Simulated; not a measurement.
La10Si20C (cell with a defect)

Input file:

```
crystal:
  lattice:
    - [-4.331277987, 8.6625559739, 0.0]
    - [8.6625559739, 4.331277987, 0.0]
    - [-2.1656389935, -6.4969169805, -6.9551674005]
  atoms:
    - { symbol: La, position: [0.6, 0.8, 0.0] }
    - { symbol: La, position: [0.0, 0.0, 0.0] }
    - { symbol: La, position: [0.8, 0.4, 0.0] }
    - { symbol: La, position: [0.4, 0.2, 0.0] }
    - { symbol: La, position: [0.2, 0.6, 0.0] }
    - { symbol: La, position: [0.9474793641, 0.8513166908, 0.4982321586] }
    - { symbol: La, position: [0.35, 0.05, 0.5] }
    - { symbol: La, position: [0.15, 0.45, 0.5] }
    - { symbol: La, position: [0.75, 0.25, 0.5] }
    - { symbol: La, position: [0.5542283489, 0.6497513062, 0.5086890396] }
    - { symbol: Si, position: [0.1848546108, 0.3848546108, 0.1697092216] }
    - { symbol: Si, position: [0.5848546108, 0.5848546108, 0.1697092216] }
    - { symbol: Si, position: [0.3848546108, 0.9848546108, 0.1697092216] }
    - { symbol: Si, position: [0.9848546108, 0.7848546108, 0.1697092216] }
    - { symbol: Si, position: [0.7848546108, 0.1848546108, 0.1697092216] }
    - { symbol: Si, position: [0.7410819733, 0.0444411254, 0.6823414999] }
    - { symbol: Si, position: [0.1348546108, 0.2348546108, 0.6697092216] }
    - { symbol: Si, position: [0.9406774055, 0.6360034426, 0.6725647753] }
    - { symbol: Si, position: [0.5348546108, 0.4348546108, 0.6697092216] }
    - { symbol: Si, position: [0.3348546108, 0.8348546108, 0.6697092216] }
    - { symbol: Si, position: [0.5651453892, 0.8651453892, 0.3302907784] }
    - { symbol: Si, position: [0.9651453892, 0.0651453892, 0.3302907784] }
    - { symbol: Si, position: [0.7651453892, 0.4651453892, 0.3302907784] }
    - { symbol: Si, position: [0.3651453892, 0.2651453892, 0.3302907784] }
    - { symbol: Si, position: [0.1651453892, 0.6651453892, 0.3302907784] }
    - { symbol: Si, position: [0.4151453892, 0.4151453892, 0.8302907784] }
    - { symbol: Si, position: [0.8151453892, 0.6151453892, 0.8302907784] }
    - { symbol: Si, position: [0.6151453892, 0.0151453892, 0.8302907784] }
    - { symbol: Si, position: [0.2151453892, 0.8151453892, 0.8302907784] }
    - { symbol: Si, position: [0.0151453892, 0.2151453892, 0.8302907784] }
    - { symbol: C, position: [0.7856110725, 0.7892109338, 0.573003206] }
basis:
  ecutwfc: 420
  xc_grid: 2
kpoints:
  mp_grid: { grid: [3, 3, 3], shift: [0.0, 0.0, 0.0] }
hamiltonian:
  xc: pbe
scf:
  occupations: { method: gaussian, width: 0.05 }
output:
  forces: true
  stress: false
  eigenvalues: true
  write_density: true
  write_potential: true
  elf: true
  volumetric_format: npy
relax:
  adjacent_minimum: "off"
  f_tol: 0.03
  max_steps: 40
```

Run with:

```sh
dft run input.yaml --threads 8 --pin off --max-ram 14336MiB --backend cpu --events-out ev --progress --plain --runs-dir out
```

The fields are those of the run's last geometry, not of the input's.

Level of theory: DFT PBE, scalar-relativistic, plane waves, PAW.

Core electrons are frozen (PAW), and the valence fields are smoothed inside the atomic spheres.

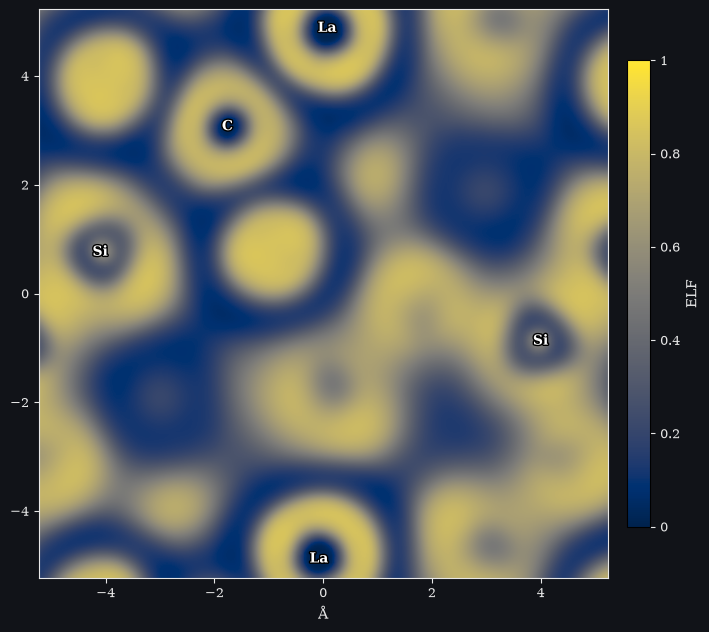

Figure 1. Electron localisation function on the (11̄0) plane of the calculation cell.

Describe what can be read from this map.

Answer.
- Atoms in the plane: La, Si and C.
- Atoms just off the plane (La, 0.7 Å away and Si, 0.7 Å away) can leave unmarked features too.
- The features right at La lie inside the PAW spheres, where the map follows smoothed inner orbitals and isn't to be read closely.

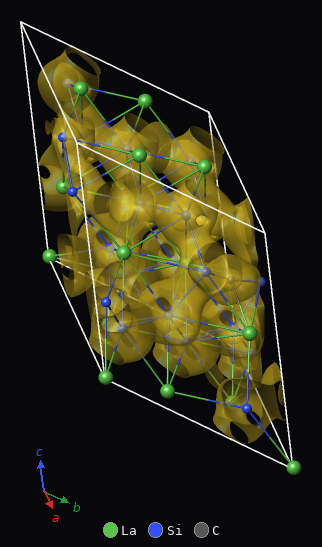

Figure 2. Isosurface of the electron localisation function at 0.6 (yellow), seen at an oblique angle. Core shells and regions of very low density are left out. Sticks mark near contacts.

Identify the bonds, lone pairs and shells in this picture.

Answer. At this value the surface marks out one region on C in which the atom's valence shell and bonds are merged and one network that runs through the whole crystal, counted in one cell of 31 atoms. Any copies at cell faces, edges or corners count once. Along the contacts the grid gives the following. Si–C (1.87 Å): the ELF peaks at about 0.85 between the atoms. Si–Si (2.33 Å): the ELF peaks at about 0.85 between the atoms.

Metal or insulator at this level of theory?

Answer. It has no gap at the Fermi level in this calculation.

Cost: the PBE relaxation behind this (31 atoms in its input) took 4 min on 8 threads of Arm Neoverse V1, with a peak memory of 3.8 GiB. The host was shared, and the program was a development build.
